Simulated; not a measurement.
# Geometry relaxation of Al5Cu (part 1 of 2)

- system: Al5Cu (6 atoms in the cell)
- method: DFT PBE, scalar-relativistic, plane waves, PAW, no spin polarisation

The structure was made by a generator, so it may or may not be a known phase.

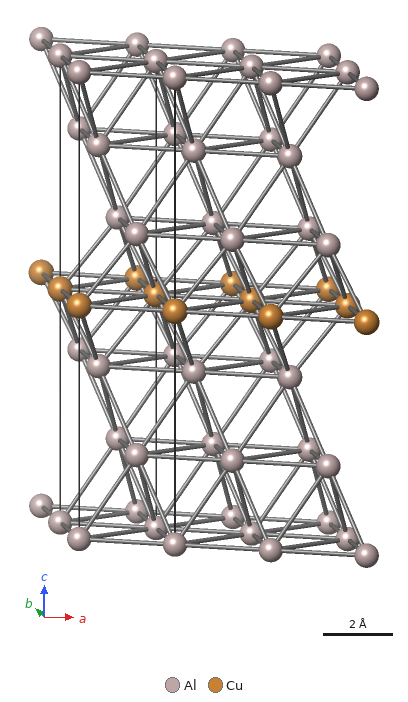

**Figure 1.** The starting structure (ball-and-stick view of the cell of the calculation, repeated 3 × 2 × 1, seen slightly off an axis). An atom can appear more than once, as a periodic image.

**Key numbers**

| quantity | value |
| --- | --- |
| outcome | converged |
| space group (tolerance 0.01 Å) | P-3m1 (164) |
| electrons treated | 34 |
| free energy | −9312.7026 eV |
| Fermi energy | 8.066 eV |
| gap on the k-point mesh | none (metallic) |
| pressure | −6.46 GPa |
| final volume | 103.03 Å³ |
| largest force (length of the vector) at the end | 0.003 eV/Å |
| final cell | a = 2.948 Å, b = 2.948 Å, c = 13.690 Å, α = 90.00°, β = 90.00°, γ = 120.00° |
| hardware | 4 threads of Arm Neoverse V2, 240 GiB of memory available, shared host |
| wall time | 21 s (CPU time 81 s) |
| peak memory | 0.6 GiB |

**Notes**

The cell is under a tension of 6.5 GPa at this level, so it is not at its volume of zero pressure.

**Input file**
```yaml
crystal:
  lattice:
    - [2.9432919714, -2.99e-08, 0.0]
    - [-1.4716459598, 2.548965633, 0.0]
    - [0.0, 0.0, 13.7327960109]
  atoms:
    - { symbol: Al, position: [0.0, 0.0, 0.0] }
    - { symbol: Al, position: [0.3333333333, 0.6666666667, 0.8241877271] }
    - { symbol: Al, position: [0.6666666667, 0.3333333333, 0.6492786513] }
    - { symbol: Al, position: [0.3333333333, 0.6666666667, 0.3507213487] }
    - { symbol: Al, position: [0.6666666667, 0.3333333333, 0.1758122729] }
    - { symbol: Cu, position: [0.0, 0.0, 0.5] }
basis:
  ecutwfc: 420
kpoints:
  mp_grid: { grid: [18, 18, 4] }
hamiltonian:
  xc: pbe
scf:
  occupations: { method: gaussian, width: 0.1 }
output:
  forces: true
  stress: true
  eigenvalues: true
  write_density: true
  write_potential: true
  elf: true
  volumetric_format: npy
relax:
  adjacent_minimum: "off"
  f_tol: 0.01
  max_steps: 30
  cell: { stress_tol: 0.1, fix: [volume] }
```

Command:
```bash
dft run input.yaml --threads 4 --pin off --max-ram 8192MiB --backend cpu --events-out ev --progress --plain --runs-dir out
```

**Log**
```
Engine: dft, aarch64-unknown-linux-gnu
Pseudopotentials: kind: paw
Pseudopotential: Al, paw, valence charge 3, recommended cutoff 420 eV (normal), Al.paw
Pseudopotential: Cu, paw, valence charge 19, recommended cutoff 420 eV (normal), Cu.paw
Functional definition: PBE
  parameter kappa = 0.804
  parameter beta = 0.06672455060314922
  exchange = pbe_x(kappa = kappa, mu = beta*pi^2/3)
  correlation = pbe_c(beta = beta)
Crystal: 6 atoms, lattice volume = 103.028 Å³
Basis set: ecut = 420 eV, 1977 PW (Γ), exchange–correlation on 40×40×192 points (8 copies of the dense FFT grid, shifted against one another)
Bands: 23, of which v1, the nominal top of the filled ones, is band 17 counted from 1 (16 counted from 0)
Symmetry: 12 space group operations
Space group: P-3m1 (ITA 164), of the structure as read, at distance tolerance 4.7e-5 Å
k-points: 138 of 1296
Non-local potential: Al, projectors of the file, l = 0: 2, l = 1: 2, l = 2: 1
Non-local potential: Cu, projectors of the file, l = 0: 3, l = 1: 2, l = 2: 3, l = 3: 1
PAW form: soft (Blöchl's): semilocal exchange-correlation on the pseudo side does not see the compensation charge
PAW one-centre angular grid: Al, 110 points (default); XC on 64 Gauss nodes
PAW one-centre angular grid: Cu, 590 points (default); XC on 64 Gauss nodes
Initial density: superposition of atomic densities (neutral atoms: chi_scale 0, normalization atom), corrected by the library's trained network
Initial wavefunctions: pseudopotential atomic-orbital guess
Functional: x = pbe(κ = 0.804, μ = 0.2195149727645171), c = pbe(β = 0.06672455060314922)
SCF iter   1: F=—  HF=-9312.706092 eV  |F-HF|=—  |Δ(HF+E_count)|=         —  Δρ=2.11e-3  dr2=9.16e-2  ethr=1.77e-3  ⟨swp⟩=6.9  Hψ=17164  notcnv=0  defer=3
preconditioner: auto → none  [metal: Δε(μ)=0.024 eV  Ē_g=6.742 eV  σ=0.100 eV  W_gap=0.13  n_scr=8 (ndim 8)  ℏωp=18.7 eV  f_vac=0.000  D(μ)=2.71/eV (n_scr^D=8)  sad-step TF]
SCF iter   2: F=—  HF=-9312.706863 eV  |F-HF|=—  |Δ(HF+E_count)|=   7.70e-4  Δρ=4.08e-3  dr2=1.09e-1  ethr=2.70e-4  ⟨swp⟩=1.0  Hψ=4278  notcnv=0  defer=5
SCF iter   3: F=—  HF=-9312.704442 eV  |F-HF|=—  |Δ(HF+E_count)|=   2.42e-3  Δρ=3.40e-3  dr2=5.73e-2  ethr=2.70e-4  ⟨swp⟩=1.0  Hψ=3021  notcnv=0  defer=5
SCF iter   4: F=—  HF=-9312.702226 eV  |F-HF|=—  |Δ(HF+E_count)|=   2.22e-3  Δρ=2.43e-3  dr2=1.15e-2  ethr=1.68e-4  ⟨swp⟩=1.0  Hψ=3022  notcnv=0  defer=5
SCF iter   5: F=—  HF=-9312.701400 eV  |F-HF|=—  |Δ(HF+E_count)|=   8.27e-4  Δρ=5.00e-4  dr2=4.24e-4  ethr=3.39e-5  ⟨swp⟩=1.0  Hψ=3033  notcnv=0  defer=5
SCF iter   6: F=—  HF=-9312.701381 eV  |F-HF|=—  |Δ(HF+E_count)|=   1.86e-5  Δρ=1.92e-4  dr2=4.00e-5  ethr=1.25e-6  ⟨swp⟩=1.9  Hψ=3562  notcnv=0  defer=5
SCF iter   7: F=—  HF=-9312.701445 eV  |F-HF|=—  |Δ(HF+E_count)|=   6.42e-5  Δρ=4.77e-5  dr2=2.93e-6  ethr=1.18e-7  ⟨swp⟩=2.1  Hψ=4200  notcnv=0  defer=5
SCF iter   8: F=—  HF=-9312.701446 eV  |F-HF|=—  |Δ(HF+E_count)|=   5.29e-7  Δρ=1.63e-5  dr2=7.77e-7  ethr=8.63e-9  ⟨swp⟩=2.1  Hψ=4134  notcnv=0  defer=5
SCF iter   9: F=-9312.701446 eV  HF=-9312.701446 eV  |F-HF|=1.39e-8  |Δ(HF+E_count)|=   7.08e-8  Δρ=4.65e-6  dr2=3.13e-8  ethr=2.94e-10  ⟨swp⟩=9.2  Hψ=20573  notcnv=0
SCF 1 converged in 9 iterations: F = -9312.701446 eV  dr2 = 3.13e-8
  greatest PAW one-centre occupation: 1.000 electrons in one spin orbital (limit 2), on the Cu atom at site 5 (counted from 0), in its partial waves of l = 0
relax step   1: F+E_penalty+E_count = -9312.70144582 eV  Δ(F+E_penalty+E_count) = +0.000e0 eV  max|allowed force component| = 4.981e-2 eV/Å  Δτ_max = 0.0000 Å  P = -6.560 GPa  Ω = 103.028 Å³  fix = [volume]  reactions: volume -6.560 GPa  (9 SCF iters, dr2 threshold 1.00e-7 eV, accepted)
Initial density: handed on by an earlier stage of this run
Initial wavefunctions: those handed on with the density
iter 1 solved again at ethr=9.51e-6 eV; its pass at ethr=3.10e-3 eV (dr2=3.23e-3 eV) is discarded
SCF iter   1: F=—  HF=-9312.702417 eV  |F-HF|=—  |Δ(HF+E_count)|=         —  Δρ=4.53e-4  dr2=3.26e-3  ethr=9.51e-6  ⟨swp⟩=1.0  Hψ=16389  notcnv=0
preconditioner: auto → none  [metal: Δε(μ)=0.007 eV  Ē_g=6.719 eV  σ=0.100 eV  W_gap=0.04  n_scr=8 (ndim 8)  ℏωp=18.7 eV  f_vac=0.000  D(μ)=2.70/eV (n_scr^D=8)]
SCF iter   2: F=—  HF=-9312.702722 eV  |F-HF|=—  |Δ(HF+E_count)|=   3.05e-4  Δρ=6.51e-4  dr2=8.05e-3  ethr=9.51e-6  ⟨swp⟩=2.1  Hψ=4065  notcnv=0  recentre
SCF iter   3: F=—  HF=-9312.702257 eV  |F-HF|=—  |Δ(HF+E_count)|=   4.66e-4  Δρ=1.79e-4  dr2=1.77e-4  ethr=9.51e-6  ⟨swp⟩=1.4  Hψ=3391  notcnv=0
SCF iter   4: F=—  HF=-9312.702245 eV  |F-HF|=—  |Δ(HF+E_count)|=   1.16e-5  Δρ=3.64e-5  dr2=3.86e-6  ethr=5.22e-7  ⟨swp⟩=1.3  Hψ=3247  notcnv=0
SCF iter   5: F=—  HF=-9312.702330 eV  |F-HF|=—  |Δ(HF+E_count)|=   8.53e-5  Δρ=9.61e-6  dr2=1.06e-7  ethr=1.14e-8  ⟨swp⟩=2.2  Hψ=4165  notcnv=0
SCF iter   6: F=-9312.702330 eV  HF=-9312.702330 eV  |F-HF|=2.24e-8  |Δ(HF+E_count)|=   1.08e-8  Δρ=4.81e-6  dr2=2.80e-8  ethr=3.12e-10  ⟨swp⟩=5.8  Hψ=18188  notcnv=0
SCF 2 converged in 6 iterations: F = -9312.702330 eV  dr2 = 2.80e-8
relax step   2: F+E_penalty+E_count = -9312.70233024 eV  Δ(F+E_penalty+E_count) = -8.844e-4 eV  max|allowed force component| = 2.346e-2 eV/Å  Δτ_max = 0.0084 Å  P = -6.508 GPa  Ω = 103.028 Å³  energy of the carried Pulay correction = +1.135e-17 eV  fix = [volume]  reactions: volume -6.508 GPa  (6 SCF iters, dr2 threshold 1.55e-7 eV, accepted)
iter 1 solved again at ethr=2.51e-6 eV; its pass at ethr=3.10e-3 eV (dr2=8.53e-4 eV) is discarded
SCF iter   1: F=—  HF=-9312.702572 eV  |F-HF|=—  |Δ(HF+E_count)|=         —  Δρ=3.52e-4  dr2=8.69e-4  ethr=2.51e-6  ⟨swp⟩=2.2  Hψ=18783  notcnv=0
preconditioner: auto → none  [metal: Δε(μ)=0.009 eV  Ē_g=6.724 eV  σ=0.100 eV  W_gap=0.05  n_scr=8 (ndim 8)  ℏωp=18.7 eV  f_vac=0.000  D(μ)=2.68/eV (n_scr^D=8)]
SCF iter   2: F=—  HF=-9312.702644 eV  |F-HF|=—  |Δ(HF+E_count)|=   7.17e-5  Δρ=4.02e-4  dr2=1.89e-3  ethr=2.51e-6  ⟨swp⟩=2.0  Hψ=4387  notcnv=0
SCF iter   3: F=—  HF=-9312.702513 eV  |F-HF|=—  |Δ(HF+E_count)|=   1.31e-4  Δρ=9.68e-5  dr2=1.59e-5  ethr=2.51e-6  ⟨swp⟩=1.9  Hψ=3931  notcnv=0
SCF iter   4: F=—  HF=-9312.702614 eV  |F-HF|=—  |Δ(HF+E_count)|=   1.01e-4  Δρ=4.41e-5  dr2=7.33e-6  ethr=4.67e-8  ⟨swp⟩=2.0  Hψ=3977  notcnv=0
SCF iter   5: F=—  HF=-9312.702613 eV  |F-HF|=—  |Δ(HF+E_count)|=   9.68e-7  Δρ=1.03e-5  dr2=1.15e-7  ethr=2.16e-8  ⟨swp⟩=1.8  Hψ=3592  notcnv=0
SCF iter   6: F=-9312.702613 eV  HF=-9312.702613 eV  |F-HF|=1.01e-8  |Δ(HF+E_count)|=   8.40e-9  Δρ=3.87e-6  dr2=1.55e-8  ethr=1.34e-10  ⟨swp⟩=7.7  Hψ=17551  notcnv=0
SCF 3 converged in 6 iterations: F = -9312.702613 eV  dr2 = 1.55e-8
relax step   3: F+E_penalty+E_count = -9312.70261286 eV  Δ(F+E_penalty+E_count) = -2.826e-4 eV  max|allowed force component| = 3.497e-3 eV/Å  Δτ_max = 0.0063 Å  P = -6.462 GPa  Ω = 103.028 Å³  energy of the carried Pulay correction = +2.271e-17 eV  fix = [volume]  reactions: volume -6.462 GPa  (6 SCF iters, dr2 threshold 4.55e-8 eV, accepted)
Initial wavefunctions: pseudopotential atomic-orbital guess (no wavefunctions were taken with the density)
iter 1 solved again at ethr=6.07e-7 eV; its pass at ethr=3.10e-3 eV (dr2=2.06e-4 eV) is discarded
SCF iter   1: F=—  HF=-9312.702503 eV  |F-HF|=—  |Δ(HF+E_count)|=         —  Δρ=5.46e-6  dr2=1.96e-8  ethr=6.07e-7  ⟨swp⟩=2.8  Hψ=23559  notcnv=0
eigensolver tolerance schedule: the retry pair's looser diagonalisation over-reported the residual by 10518.80 of it (diagonalisation noise at an unbounded share of the residual, at the tolerance the schedule requests for it); recorded, not acted on — ethr = c·dr2/N_el stays at c = 1.0e-1
preconditioner: auto → none  [metal: Δε(μ)=0.010 eV  Ē_g=6.722 eV  σ=0.100 eV  W_gap=0.06  n_scr=8 (ndim 8)  ℏωp=18.7 eV  f_vac=0.000  D(μ)=2.68/eV (n_scr^D=8)]
SCF iter   2: F=—  HF=-9312.702616 eV  |F-HF|=—  |Δ(HF+E_count)|=   1.13e-4  Δρ=3.75e-6  dr2=2.77e-8  ethr=5.77e-11  ⟨swp⟩=3.0  Hψ=6820  notcnv=0
SCF iter   3: F=—  HF=-9312.702616 eV  |F-HF|=—  |Δ(HF+E_count)|=   1.43e-9  Δρ=1.92e-6  dr2=9.45e-9  ethr=5.77e-11  ⟨swp⟩=2.0  Hψ=4434  notcnv=0
SCF iter   4: F=—  HF=-9312.702616 eV  |F-HF|=—  |Δ(HF+E_count)|=  9.33e-10  Δρ=8.72e-7  dr2=4.05e-9  ethr=2.78e-11  ⟨swp⟩=1.4  Hψ=3326  notcnv=0
SCF iter   5: F=—  HF=-9312.702616 eV  |F-HF|=—  |Δ(HF+E_count)|=  5.64e-11  Δρ=3.92e-7  dr2=3.72e-10  ethr=1.19e-11  ⟨swp⟩=1.6  Hψ=3523  notcnv=0
SCF iter   6: F=-9312.702616 eV  HF=-9312.702616 eV  |F-HF|=5.28e-11  |Δ(HF+E_count)|=  1.27e-11  Δρ=2.06e-7  dr2=7.55e-11  ethr=1.00e-12  ⟨swp⟩=5.5  Hψ=13005  notcnv=0
SCF 4 converged in 6 iterations: F = -9312.702616 eV  dr2 = 7.55e-11
relax step   4: F+E_penalty+E_count = -9312.70261622 eV  Δ(F+E_penalty+E_count) = -3.357e-6 eV  max|allowed force component| = 3.493e-3 eV/Å  Δτ_max = 0.0000 Å  P = -6.463 GPa  Ω = 103.028 Å³  fix = [volume]  reactions: volume -6.463 GPa  stress off target by 3.97e-2 GPa on what of the cell is left free  SCF on the basis re-selected at this cell (its energy is not comparable with the rows above)  (6 SCF iters)
```

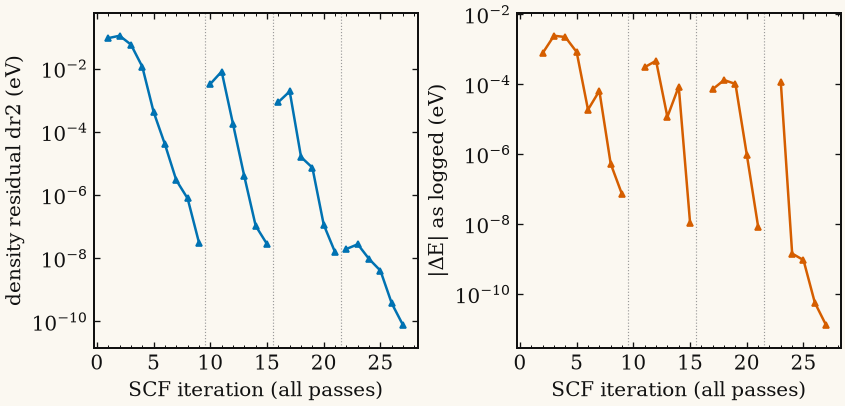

**Figure 2.** Convergence of the self-consistent field: density residual dr2 and size of the energy change against the SCF iteration. The dotted lines part the SCF passes of the relaxation: geometry steps, rejected trials and re-solves on a re-selected basis. The passes take 9, 6, 6 and 6 iterations.
